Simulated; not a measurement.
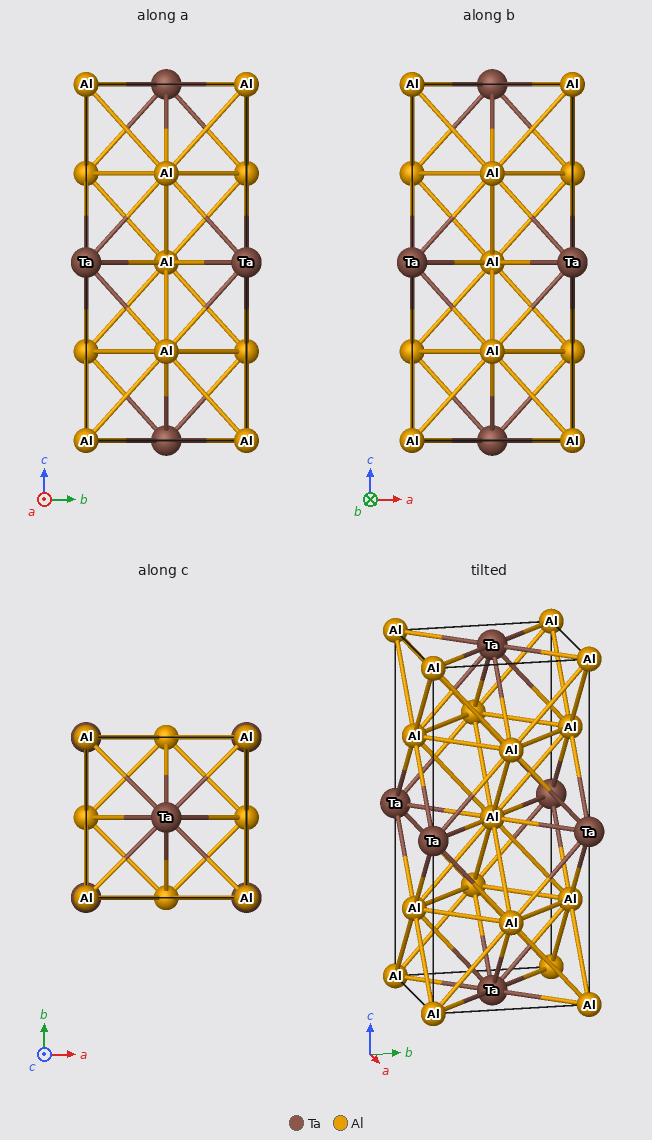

The crystal in a ball-and-stick representation, seen along the a axis, along the b axis, along the c axis and slightly off an axis. The frame is the conventional unit cell; atoms at its boundary are shown with their periodic copies.

Lattice parameters: a = 3.8587 Å, b = 3.8587 Å, c = 8.5667 Å, α = 90.000°, β = 90.000°, γ = 90.000°.

Give the atomic positions as a CIF with its space group and independent sites.

```cif
data_structure
_symmetry_space_group_name_H-M 'I 4/m m m'
_symmetry_Int_Tables_number 139
_cell_length_a 3.8587
_cell_length_b 3.8587
_cell_length_c 8.5667
_cell_angle_alpha 90.000
_cell_angle_beta 90.000
_cell_angle_gamma 90.000
_cell_volume 127.55
loop_
_atom_site_label
_atom_site_type_symbol
_atom_site_symmetry_multiplicity
_atom_site_Wyckoff_symbol
_atom_site_fract_x
_atom_site_fract_y
_atom_site_fract_z
_atom_site_occupancy
Ta1 Ta 2 b 0.5000 0.5000 0.0000 1
Al1 Al 2 a 0.0000 0.0000 0.0000 1
Al2 Al 4 d 0.0000 0.5000 0.2500 1
```

Source of the structure: a random cell made by a generator, so it need not be a real form of the compound. Earlier steps of the study, as a rule a relaxation of our own, may have changed the cell and positions, so they can lie some per cent off the listed ones. It was the input of a calculation with the program.

Timing: the r2SCAN single point behind this (4 atoms in its input) took 1.9 min of wall time on one thread of Intel Xeon 6975P-C (Granite Rapids), with a peak memory of 1.3 GiB. The command was `dft run input.yaml --threads 1 --pin off --max-ram 2560MiB --backend cpu --events-out ev --progress --plain --runs-dir out`. The host was shared, and the program was a development build.
